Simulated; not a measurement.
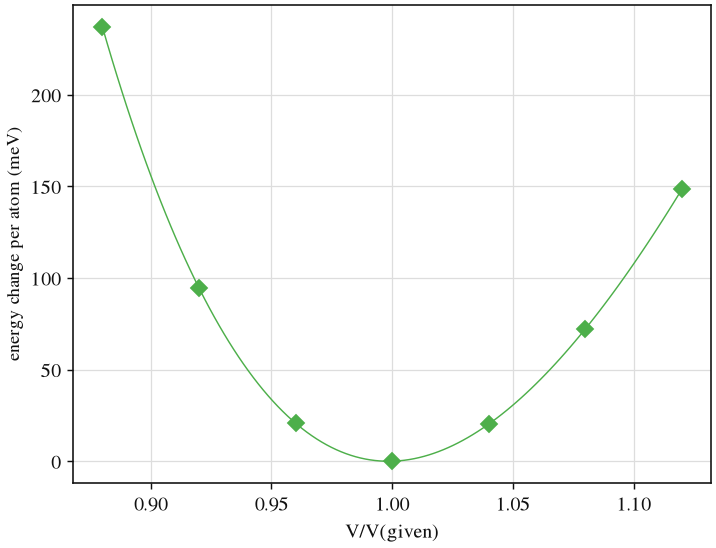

The picture above shows the energy change per atom against V/V(given).

Method: plane-wave DFT, scalar-relativistic PAW made under PBE with cores redone for the functional, no dispersion; the given relaxed cell is scaled uniformly, energy at zero smearing counts from the unscaled cell, pressure at the given Fermi-Dirac smearing is positive in compression. Level: r2SCAN, no spin polarisation.

Question: For which of these solids was it computed?
A. Au, P6_3/mmc (No. 194), 17.6 Å³/atom
B. Pt, P6_3/mmc (No. 194), 15.4 Å³/atom
C. Ca, Pm-3m (No. 221), 43.1 Å³/atom

Answer: B, Pt: energy change per atom from 0 meV to 237 meV, V0 15.34 Å³/atom, B0 268 GPa. The others give: Ca, energy change per atom from −0.20 meV to 25.08 meV, V0 42.18 Å³/atom, B0 12.1 GPa; Au, energy change per atom from 0 meV to 162 meV, V0 17.56 Å³/atom, B0 151 GPa.

Run times: 21 timed runs behind this (r2SCAN equation of state) took 3.8 to 52 s of wall time each (median 30 s), on one thread of Intel Xeon Platinum 8259CL (Skylake/Cascade Lake). The hosts were shared, and the program was a development build.
